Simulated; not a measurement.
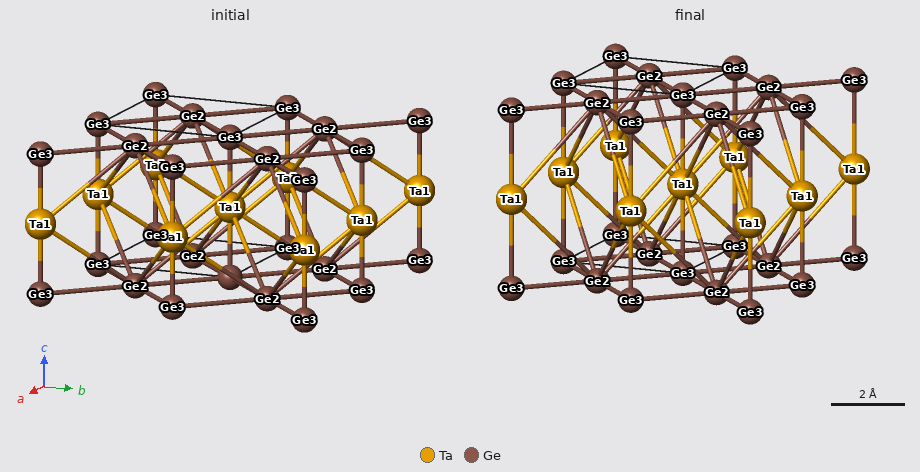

The structure of solid TaGe2 (a generated structure, set up in P4/mmm) (coarse preliminary run) before (left) and after (right) a relaxation, at one scale.

Style: ball-and-stick. Shown: the cell of the calculation, repeated 2 × 2 × 1 with one cell outlined, slightly off an axis.

These are results of an electronic-structure code, DFT PBE, scalar-relativistic, plane waves, PAW, not measurements.

Input
```yaml
crystal:
  lattice:
    - [3.96444532, 0.0, 0.0]
    - [0.0, 3.96444532, 0.0]
    - [0.0, 0.0, 3.95518157]
  atoms:
    - { symbol: Ta, position: [0.0, 0.0, 0.5] }
    - { symbol: Ge, position: [0.5, 0.5, 0.0] }
    - { symbol: Ge, position: [0.0, 0.0, 0.0] }
basis:
  ecutwfc: 420
kpoints:
  mp_grid: { grid: [4, 4, 4] }
hamiltonian:
  xc: pbe
scf:
  occupations: { method: gaussian, width: 0.1 }
  lower_state_search: "off"
output:
  forces: true
  stress: true
  eigenvalues: true
relax:
  adjacent_minimum: "off"
  f_tol: 0.04
  max_steps: 70
  cell: { stress_tol: 0.4 }
```

Launched with:
```bash
dft run input.yaml --threads 1 --pin off --max-ram 2560MiB --backend cpu --events-out ev --progress --plain --runs-dir out
```

> Describe what moved and what it gained.

The atoms keep their places relative to the cell (all moves are under 0.005 Å). Cell: a = b 3.964 → 3.585 Å (−9.6 %), c 3.955 → 5.033 Å (+27.3 %). Volume +4.0 %. Near-neighbour distances that change, for instance: Ta1–Ge3 1.978 → 2.517 Å, Ge2–Ge3 2.803 → 2.535 Å, Ta1–Ge2 3.431 → 3.572 Å. The space group stays P4/mmm (No. 123). Over 9 accepted moves (11 points after the start) the energy falls by 2091 meV per atom. All forces vanish by symmetry, so only the cell relaxes. Pressure: 44.56 GPa at the start and −0.04 GPa at the end. The SCF was repeated twice at an unchanged geometry on a basis and grid sized afresh for the cell, which shifted the energy by 25.2 meV per atom at most.

Limits of the set-up: the k-point mesh may be coarse for a cell with partly filled bands.

Run time: the PBE cell relaxation behind this (3 atoms in its input) took 24 s of wall time on one thread of Intel Xeon Platinum 8259CL (Skylake/Cascade Lake), with a peak memory of 0.41 GiB. The host was shared with other jobs. The program was a development build.
